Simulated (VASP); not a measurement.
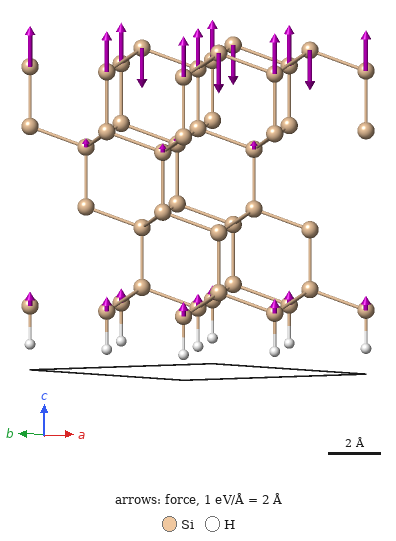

Starting geometry of a slab of composition Si$_{8}$H with the computed forces as purple arrows. The picture is a ball-and-stick view of the 2 × 2 repeat of the cell, outlined in the plane, without the vacuum, seen from a free direction.

The run lets the atoms move in a fixed cell.

The calculation used Kohn-Sham DFT of a periodic cell, LDA, VASP PAW LDA potentials, recommended in VASP 6.6.1.

Input
```
SYSTEM = Si8H
  PREC = Accurate
  ENCUT = 520
  EDIFF = 1E-6
  ISMEAR = 0
  SIGMA = 0.05
  LREAL = .FALSE.
  LASPH = .TRUE.
  NELM = 120
  ALGO = Fast
  ISIF = 2
  LWAVE = .FALSE.
  LCHARG = .FALSE.
  LDIPOL = .TRUE.
  IDIPOL = 3
  DIPOL = 0.5 0.5 0.501
  IBRION = 2
  NSW = 90
  EDIFFG = -0.02
  KPAR = 2
```

Command:
```bash
cat potpaw_LDA.64/Si/POTCAR potpaw_LDA.64/H/POTCAR > POTCAR
mpirun -np 2 vasp_std > vasp.out
```

> What follows when this structure is relaxed?

It isn't relaxed: the largest force vector, on a Si atom, is 0.80 eV/Å. The final displacements follow the starting forces only in part (cosine between the two patterns 0.73). The atom that moves furthest relative to the layer's centre is a Si atom (0.15 Å along the normal (−c)). Largest moves by element: Si 0.15 Å, H 0.04 Å. The cell doesn't change. Some distances before and after: Si–Si 2.340 → 2.288 Å, Si–Si 2.339 → 2.357 Å, H–Si 1.500 → 1.506 Å, Si–Si 2.340 → 2.334 Å. Among the angles between lasting bonds that change: Si–Si–Si 109.5° → 105.4°, Si–Si–Si 109.5° → 113.2°. The energy falls by 67.6 meV per cell of the calculation in 17 geometry steps. The largest force component goes from 0.8 to 0.0054 eV/Å.

Cost: the LDA relaxation behind this (9 atoms in its input) took 5.7 min of wall time on 2 MPI ranks of AMD EPYC 9R45 (Zen 5). The host was shared with other jobs.
